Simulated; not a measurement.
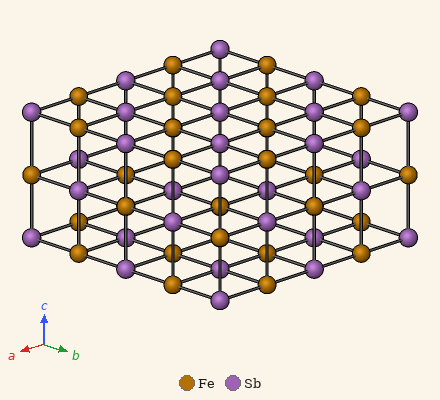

FeSb (Fm-3m, No. 225): the input geometry of an electronic-structure calculation (not necessarily at equilibrium); the starting structure was generated, so it need not be a known form of this composition.

```
CELL_PARAMETERS angstrom
5.27763 0.00000 0.00000
0.00000 5.27763 0.00000
0.00000 0.00000 5.27763
ATOMIC_POSITIONS crystal
Fe 0.50000 0.00000 0.00000
Sb 0.00000 0.00000 0.00000
Fe 0.50000 0.50000 0.50000
Sb 0.00000 0.50000 0.50000
Fe 0.00000 0.00000 0.50000
Sb 0.50000 0.00000 0.50000
Fe 0.00000 0.50000 0.00000
Sb 0.50000 0.50000 0.00000
```

What will a dark-field STEM-like image along [221] show? Simulation: incoherent imaging, intensity Z^1.7 per atom, probe width 0.70 Å, thin sample. The probe carries 25 % of its weight in a tail 2.5 times as wide. The display is stretched by a gamma of 0.65; percentages refer to the linear signal. A slight drift was added.

Answer. The columns repeat on a centred rectangular net of 1.24 × 3.73 Å (plane group c2mm). All columns are alike (Sb + Fe). The shortest distance between visible columns is 1.24 Å in projection. Along the beam the structure repeats every 15.83 Å (by the cell; the image doesn't show it).

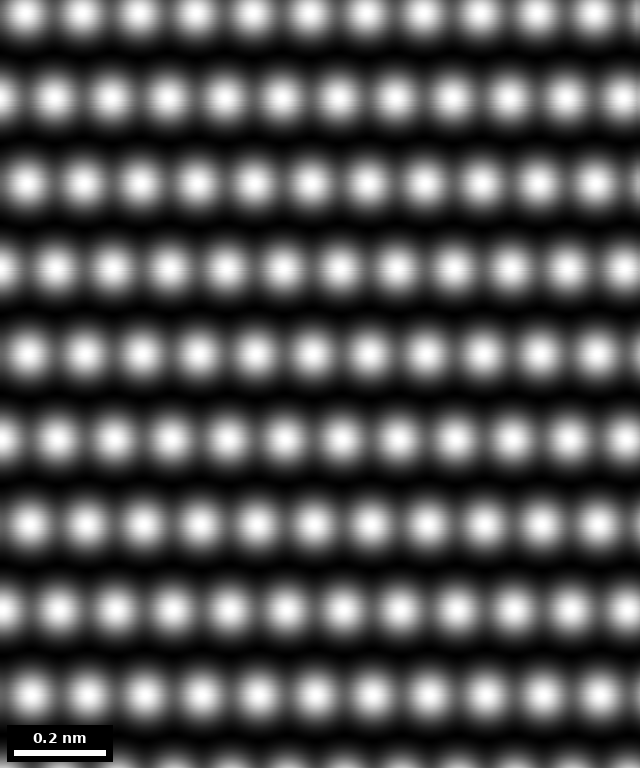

The simulated image.

The PBEsol single point behind this (2 atoms in its input) took 4.7 s (wall time) on 4 threads (processor not recorded). The program was a development build.
